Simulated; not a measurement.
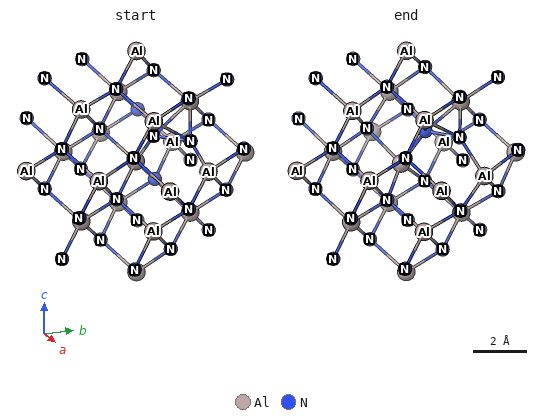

The structure of a defect cell of composition Al32N33 (cell charge −1) before (left) and after (right) a relaxation, at one scale.

The picture is a ball-and-stick view of the atoms within 5.0 Å of the atom that moves most (axes of the cell of the calculation (origin shifted)), seen slightly off an axis.

The calculation used DFT, PBEsol, PAW, plane waves. Settings: plane-wave cutoff 420 eV; k-point mesh 1 × 1 × 1; mesh shifted by (0.25, 0.25, 0.25); no spin polarisation; atoms relaxed in a fixed cell; force threshold 0.03 eV/Å; at most 80 steps.

### Describe what moved and what it gained.

The largest move is that of an Al atom, 0.27 Å along [−3 −3 −2]. By element the largest moves are Al 0.27 Å, N 0.21 Å. The lattice vectors keep their values. Near-neighbour distances that change, for instance: Al–N 1.337 → 1.764 Å, Al–N 1.353 → 1.752 Å, Al–N 2.064 → 1.900 Å, Al–N 2.023 → 1.900 Å. Bond angles that change, for instance: N–Al–N 119.1° → 111.2°, Al–N–Al 97.1° → 104.2°, N–Al–N 109.4° → 116.2°. Over 5 geometry steps the energy falls by 10.951 eV per cell of the calculation. The largest force component goes from 26 to 0.025 eV/Å.

Limits of the set-up: the cell is charged, on a uniform background, and energies carry no finite-size correction.

Time and hardware: the PBEsol relaxation behind this (65 atoms in its input) took 30 s of wall time on 7 threads of Arm Neoverse V2. Launch command: `dft run in.yaml --threads 7 --pin off --max-ram 13300MiB --runs-dir r --events-out ev --progress --plain`. The host was shared, so the time is rough. The program was a development build.
